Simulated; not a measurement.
## Electronic structure of Nb2O5 in real space

Input file:

```
crystal:
  lattice:
    - [6.6127295373, 2.89e-08, 0.0]
    - [-3.3063647937, 5.7267917532, 0.0]
    - [0.0, 0.0, 3.8980991]
  atoms:
    - { symbol: Nb, position: [0.3333333333, 0.6666666667, 0.5] }
    - { symbol: Nb, position: [0.6666666667, 0.3333333333, 0.5] }
    - { symbol: O, position: [0.3333333333, 0.6666666667, 0.0] }
    - { symbol: O, position: [0.0, 0.5, 0.5] }
    - { symbol: O, position: [0.5, 0.5, 0.5] }
    - { symbol: O, position: [0.5, 0.0, 0.5] }
    - { symbol: O, position: [0.6666666667, 0.3333333333, 0.0] }
basis:
  ecutwfc: 420
kpoints:
  mp_grid: { grid: [6, 6, 8] }
  band_path:
    path:
      - [[0.0, 0.0, 0.0], [0.5, 0.0, 0.0], [0.33333333, 0.33333333, 0.0], [0.0, 0.0, 0.0], [0.0, 0.0, 0.5], [0.5, 0.0, 0.5], [0.33333333, 0.33333333, 0.5], [0.0, 0.0, 0.5]]
      - [[0.5, 0.0, 0.5], [0.5, 0.0, 0.0]]
      - [[0.33333333, 0.33333333, 0.5], [0.33333333, 0.33333333, 0.0]]
    npoints: 14
hamiltonian:
  xc: pbesol
scf:
  occupations: { method: gaussian, width: 0.02 }
  n_extra_bands: 17
output:
  forces: true
  stress: true
  eigenvalues: true
  populations: true
  dos: { projected: true, de: 0.02, nscf_kmesh: { grid: [9, 9, 12] } }
  bader: true
  write_density: true
  write_potential: true
  elf: true
  volumetric_format: npy
```

Command:

```sh
dft run input.yaml --threads 4 --pin off --max-ram 8192MiB --backend cpu --events-out ev --progress --plain --runs-dir out
```

Below, planes, directions and counts refer to the conventional cell (a = 6.61 Å, b = 6.61 Å, c = 3.90 Å, α = 90.00°, β = 90.00°, γ = 120.00°).

Space group P6/mmm; a structure generated by program, which may or may not match a known phase; computed pressure about −3 GPa in this cell.

Theory: DFT PBEsol, scalar-relativistic, plane waves, PAW.

In a PAW calculation such maps are meaningful between the atoms, not at the nuclei.

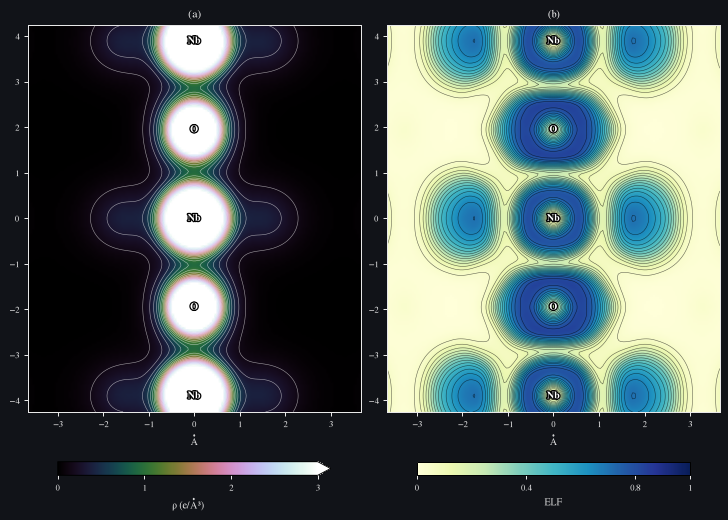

Figure 1. (a) valence charge density (pseudo); (b) electron localisation function on the (010) plane of the conventional cell.

### What do the fields say about this system?

The plane passes through Nb and O nuclei.
Nb–O (1.95 Å): ρ is about 0.98 e/Å³ halfway; the ELF peaks at about 0.85 in the valence shell of O, 0.6 Å from its nucleus, and drops to about 0.25 between the two atoms; no localised pair shows between them.
Between the atoms the lowest density in this plane is 0.005 e/Å³.
The features right at Nb lie inside the PAW spheres, where the map follows smoothed inner orbitals and isn't to be read closely.

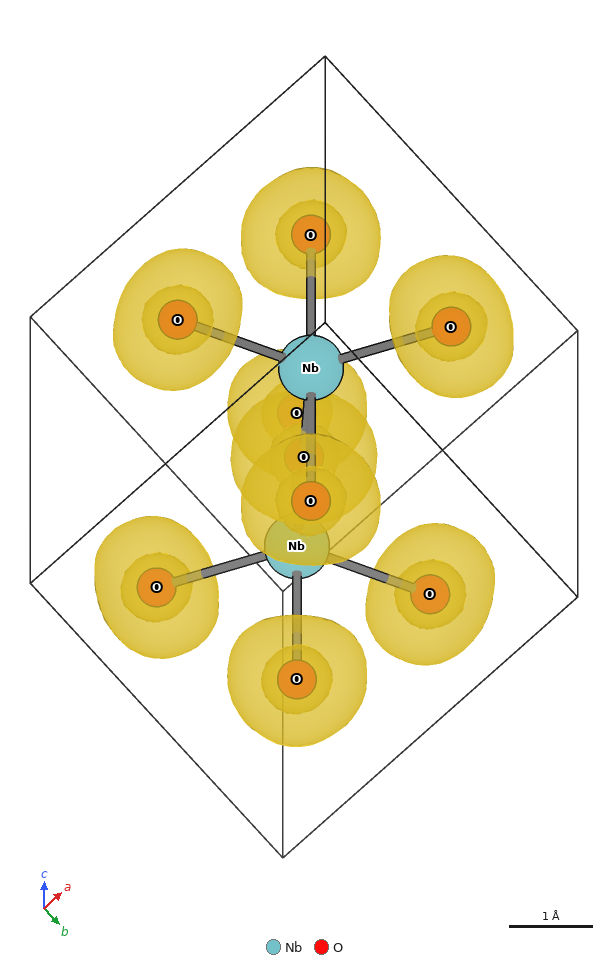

Figure 2. Isosurface of the electron localisation function at 0.75 (yellow), seen at an oblique angle. Only the valence region is drawn (cores and ρ < 0.01 e/Å³ removed). Sticks mark near contacts.

### Where are the electrons localised?

At this value the surface marks out five regions wrapped around O (the valence shell of each), counted in one cell of 7 atoms. Regions shared between cells count once. Along the contacts the grid gives the following. Nb–O (1.91 Å): the ELF peaks at about 0.80 in the valence shell of O, 0.5 Å from its nucleus, and drops to about 0.25 between the two atoms; no localised pair shows between them.

### How much charge does the calculation move between the atoms?

Electrons move from Nb towards O. Bader charges: Nb +2.74 and O −1.10 e.

### Does the calculation make it a metal, or give it a gap?

It is gapped, with a Kohn–Sham gap of 1.8 eV at the computed k-points, an upper bound to the gap of this method.

Run time: the PBEsol single point behind this (7 atoms in its input) took 25 s of wall time on 4 threads of Arm Neoverse V2, with a peak memory of 0.74 GiB. The host was shared, so the time is rough. The program was a development build.
